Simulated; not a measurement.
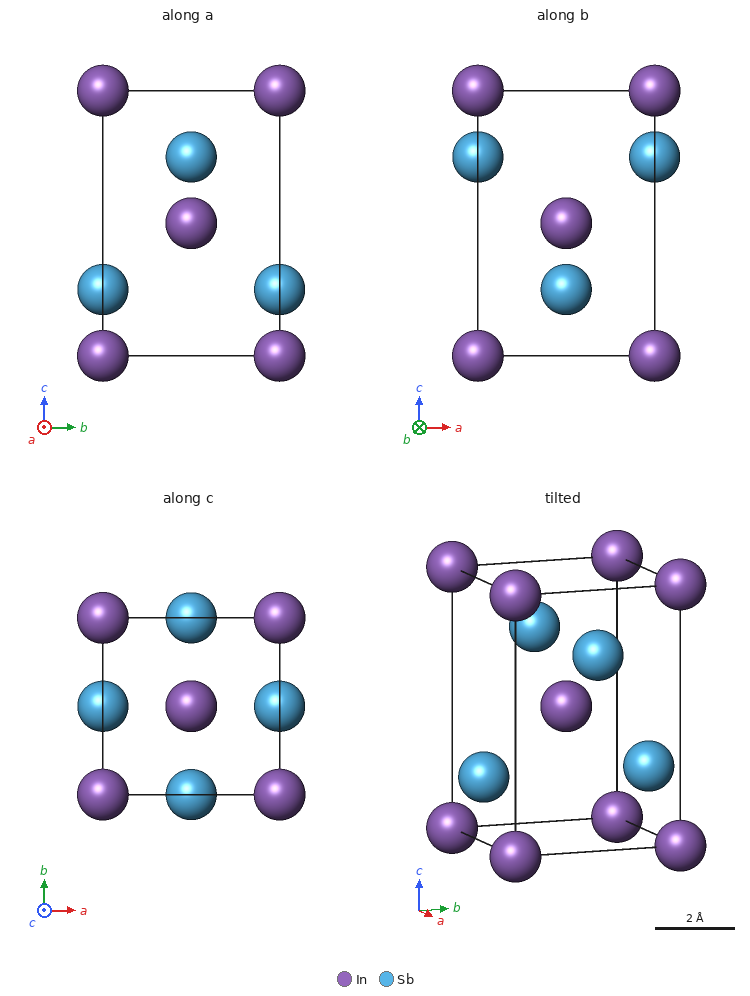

A spheres-only rendering, viewed along the a axis, along the b axis, along the c axis and slightly off an axis. The outline marks the conventional unit cell.

Lattice parameters: a = 4.499 Å, b = 4.499 Å, c = 6.751 Å, α = 90.00°, β = 90.00°, γ = 90.00°.

### Convert the drawing into a table of Wyckoff sites.

Space group I-4m2 (No. 119).
| atom | site | x | y | z |
| --- | --- | --- | --- | --- |
| In | 2a | 0.0000 | 0.0000 | 0.0000 |
| Sb | 2d | 0.5000 | 0.0000 | 0.2500 |

It goes back to a structure type filled with these elements by a generator (whether the compound takes this form wasn't checked). The cell was then strained or its atoms displaced on purpose. The program was used for an electronic-structure calculation on it.

Run time: the r2SCAN single point behind this (2 atoms in its input) needed 4.6 s of wall time on 2 threads of AMD EPYC 7R13 (Zen 3), with a peak memory of 0.79 GiB. The host was shared, so the time is rough. The program was a development build.
